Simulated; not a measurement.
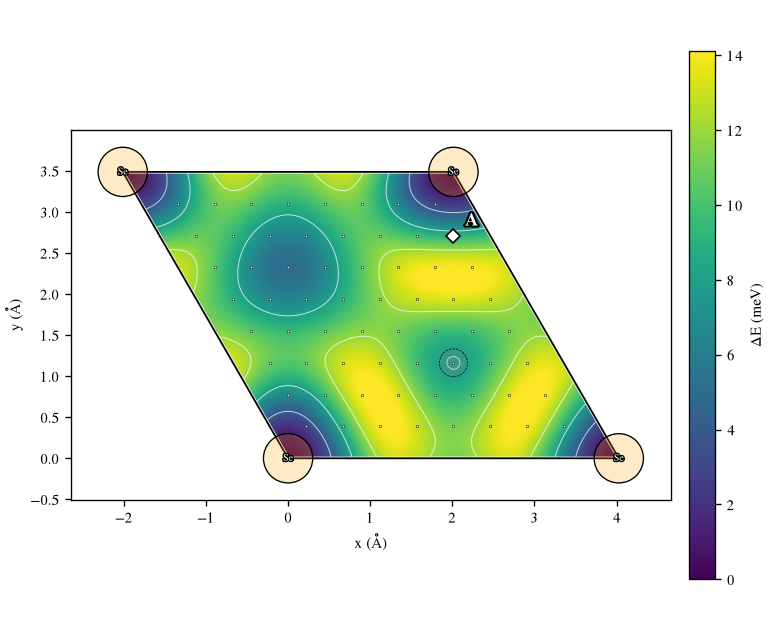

H on a two-dimensional sheet of InSe of the M2X2 type (4 atoms of substrate and one adsorbate in a 1 × 1 cell). H is moved over the surface cell at a fixed height above a rigid substrate; the origin of the map has the adsorbate above Se3; the height is held at 2.20 Å. Places are given modulo a cell vector. The map is drawn in real space over the plane of the surface. The grid has 9 × 9 points; 19 points were computed and 62 follow by symmetry. All energies are given in meV relative to the lowest grid point. With one adsorbate in each 1 × 1 cell, its nearest image is 4.0 Å away, so neighbouring adsorbates interact. At a fixed height the lowest place need not be the adsorption site. These are results of DFT PBE+D3(BJ), scalar-relativistic, plane waves, PAW, not measurements. Settings: cutoff 420 eV, k-mesh 9×9×1, gaussian smearing 0.05 eV, spin-polarised.

In the figure: a smooth colour map with a few white contour lines, dots at the grid points, labelled circles for the atoms of the top layer and small ones for the second layer, the outline of one cell of the plane, the point A. Between grid points the surface is interpolated.

Is A at rest? If not, where is it pushed?

A, at (8/9, 7/9) of the cell vectors, is not a stationary point. The computed force is 0.018 eV/Å in the plane, pointing up in the picture (components 0.000 and 0.018 eV/Å).

PAW datasets: the set soft_1.

Run time: a run of the calculation behind this (5 atoms in its input) took 33 min of wall time on one thread of Arm Neoverse V2. Launch command: `dft run input.yaml --threads 1 --pin off --max-ram 3072MiB --backend cpu --events-out ev --progress --plain --runs-dir out`. The host was shared, so the time is rough. The program was a development build.
